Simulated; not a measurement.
A series of calculations on Si24O47N

### Relaxation

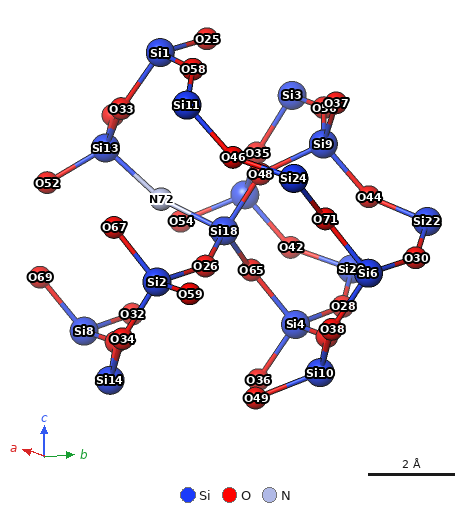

Starting structure of a defect cell of composition Si24O47N (cell charge +1). Style: ball-and-stick. Shown: the atoms within 5.0 Å of the atom that moves most (axes of the cell of the calculation, reduced to other axes), from a free direction. Lengths and directions refer to the drawn axes.

Level of theory: DFT, HSE06, PAW, plane waves.

Set-up: plane-wave cutoff 420 eV; k-point mesh 1 × 1 × 1; mesh shifted by (0.25, 0.25, 0.25); collinear spin; atoms relaxed in a fixed cell; force threshold 0.03 eV/Å; at most 80 steps.

```
Si O N
1.0
     9.90164    0.00000    0.00000
    -4.95082    8.57507    0.00000
     0.00000    0.00000   10.88588
Si O N
24 47 1
Cartesian
  -2.6483 8.5566 1.7730
  -2.5728 8.5346 7.2890
  -0.1172 4.2845 1.8083
  -0.1911 4.3186 7.3062
  2.2920 8.5618 1.8007
  7.3014 0.0008 7.2699
  4.8605 4.3356 1.7736
  4.7859 4.2934 7.2698
  8.6860 2.0111 3.5990
  -1.1414 2.0033 9.0892
  -3.6350 6.3184 3.6452
  6.2648 6.2856 9.0876
  3.9110 1.9710 3.4944
  3.8101 2.0142 9.0700
  1.3202 6.2886 3.6280
  1.3143 6.3236 9.0784
  1.3391 2.2899 10.8737
  1.1562 2.2368 5.5296
  -1.1595 6.5336 10.8832
  -1.1519 6.5634 5.4422
  6.2819 2.2660 10.8844
  6.2827 2.2976 5.4840
  3.7893 6.5821 10.8715
  3.7848 6.5564 5.4467
  1.3958 1.1741 1.1756
  1.4225 1.1260 6.6486
  -1.0719 5.4348 1.1882
  -1.1212 5.4468 6.6234
  6.2851 1.1441 1.1802
  6.3752 1.1750 6.6373
  3.8787 5.4506 1.1521
  3.8315 5.4229 6.6108
  3.3211 0.5915 2.9225
  3.2960 0.6059 8.4503
  0.8149 4.8796 2.9993
  0.7843 4.9307 8.4369
  8.1631 0.6183 2.9844
  8.2643 0.6133 8.4240
  5.7641 4.9287 2.9763
  5.7080 4.9025 8.4528
  2.8146 2.5191 10.2473
  0.3195 6.7832 4.8075
  0.2991 6.8167 10.2442
  7.7035 2.5682 4.7625
  7.7693 2.4695 10.2838
  5.2589 6.7981 4.8193
  5.2606 6.8350 10.2394
  0.2188 1.7096 4.3354
  0.3441 1.7829 9.6968
  -2.1624 6.0802 4.2700
  -2.1752 6.0078 9.7309
  5.2517 1.7473 4.3299
  5.2868 1.7963 9.6940
  2.7915 6.0483 4.2647
  2.7825 6.0671 9.7099
  -1.0497 3.1144 2.4369
  -1.1171 3.1503 7.9319
  -3.5890 7.4627 2.4889
  -3.5309 7.3929 7.9014
  3.9251 3.1447 2.4087
  3.8463 3.1126 7.8687
  1.3606 7.4072 2.4509
  1.3827 7.4493 7.9113
  0.8235 3.6821 0.6327
  0.7451 3.6585 6.1274
  -1.7151 7.9287 0.6174
  -1.6508 7.9703 6.0830
  5.7961 3.6809 0.6301
  5.7289 3.6851 6.0892
  3.2504 7.9643 0.6381
  3.2680 7.9520 6.0854
  2.6721 2.4304 4.6574
```

Where does the relaxation end?

Answer. The largest move is that of Si18, 0.053 Å along [1 3 −1]. By element the largest moves are Si 0.053 Å, O 0.050 Å, N 0.012 Å. The cell stays as it was. Among the contacts that change: Si13–N72 1.760 → 1.808 Å, Si18–N72 1.760 → 1.803 Å, Si13–O33 1.606 → 1.585 Å, Si18–O48 1.607 → 1.589 Å. Among the angles between lasting bonds that change: Si2–O26–Si18 149.9° → 152.8°, Si11–O46–Si24 143.4° → 145.8°, Si8–O69–Si22 142.4° → 144.7°. Over 6 geometry steps the energy falls by 0.252 eV per cell of the calculation. The largest force component goes from 1.4 to 0.014 eV/Å.

The end point in the same view:

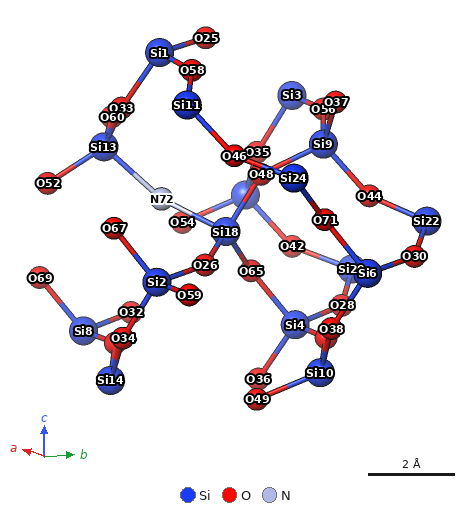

Limits of the set-up: the cell is charged, on a uniform background, and energies carry no finite-size correction.

### Relaxation

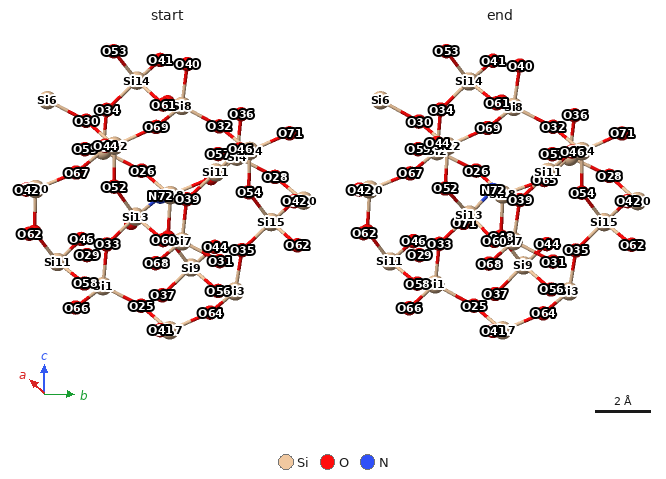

The structure of a defect cell of composition Si$_{24}$O$_{47}$N (cell charge −1) before (left) and after (right) a relaxation, at one scale.

A ball-and-stick model of the atoms within 5.8 Å of the atom that moves most (axes of the cell of the calculation (origin shifted)), seen from a free direction.

Level of theory: DFT, PBEsol, PAW, plane waves. Settings: plane-wave cutoff 420 eV; k-point mesh 1 × 1 × 1; mesh shifted by (0.25, 0.25, 0.25); no spin polarisation; atoms relaxed in a fixed cell; force threshold 0.03 eV/Å; at most 80 steps.

> What changed between the two?

The atom that moves furthest is the N atom (0.25 Å along [3 1 2]). By element the largest moves are N 0.25 Å, O 0.18 Å, Si 0.14 Å. The cell doesn't change. Among the contacts that change: O–Si 1.574 → 1.670 Å, O–Si 1.707 → 1.617 Å, O–Si 1.692 → 1.622 Å, O–Si 1.567 → 1.627 Å. Among the angles between lasting bonds that change: Si–O–Si 147.8° → 133.8°, Si–O–Si 144.5° → 133.3°, Si–N–Si 144.4° → 133.9°. The energy falls by 2.078 eV per cell of the calculation in 4 geometry steps. Largest force component: 3.6 eV/Å at the start, 0.027 eV/Å at the end. The run took 3.4 s on 1 × NVIDIA GB200 with 8 threads of Arm Neoverse-V2, peak memory 1.7 GiB.

Limits of the set-up: the cell is charged, on a uniform background, and energies carry no finite-size correction.

### Defect

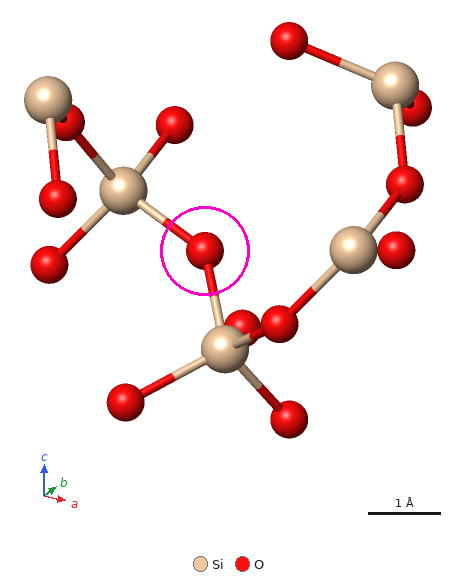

Perfect SiO2. Style: ball-and-stick. Shown: the atoms within 3.8 Å of one point, slightly off an axis.

These are results of an electronic-structure code, DFT, PBEsol, PAW, plane waves, not measurements. Settings: plane-wave cutoff 420 eV; k-point mesh 1 × 1 × 1; mesh shifted by (0.25, 0.25, 0.25); no spin polarisation. Fermi-Dirac smearing of 0.01 eV. A uniform background neutralises the charged cell. The axes drawn are those of the host's conventional cell.

An oxygen atom is replaced by nitrogen at the ringed place, in charge state −1. The supercell has 72 sites, and the atoms are relaxed at the host's cell.

Predict the relaxed surroundings of the defect.

Answer. In the host the O atom has 2 Si at 1.62 Å; the N atom ends with 2 Si at 1.62 Å. Of the host's atoms, an oxygen atom moves furthest from its site, by 0.20 Å. The N atom itself moves about 0.23 Å from where it was put, the exact value depending on how a shift of the host is counted.

The relaxed defect, seen from the same direction:

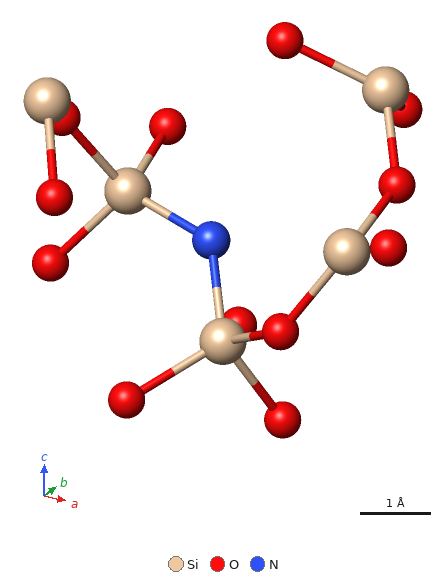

Limits of the set-up: the cell is charged, on a uniform background, and energies carry no finite-size correction.

### Defect

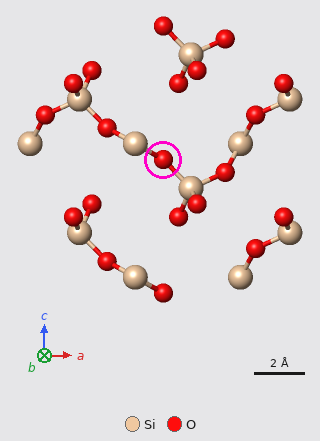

Perfect SiO₂. Style: ball-and-stick. Shown: the atoms within 6.0 Å of one point, in a slice 3.4 Å thick across the line of sight, along the b axis.

Computed with an electronic-structure code, DFT, HSE06, PAW, plane waves. Set-up: plane-wave cutoff 420 eV; k-point mesh 1 × 1 × 1; mesh shifted by (0.25, 0.25, 0.25); collinear spin. Fermi-Dirac smearing of 0.01 eV. The axes drawn are those of the host's conventional cell.

An oxygen atom is replaced by nitrogen at the ringed place, in charge state 0. The supercell has 72 sites, and the atoms are relaxed at the host's cell.

Q: Predict the relaxed surroundings of the defect.

A: In the host the O atom has 2 Si at 1.62 Å; the N atom ends with 2 Si at 1.70 to 1.71 Å. Of the host's atoms, an oxygen atom moves furthest from its site, by 0.11 Å. The N atom itself moves about 0.11 Å from where it was put, the exact value depending on how a shift of the host is counted. The cell's net moment is 1.00 μB.

The relaxed defect, seen from the same direction:

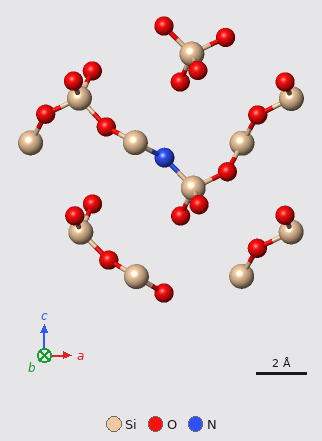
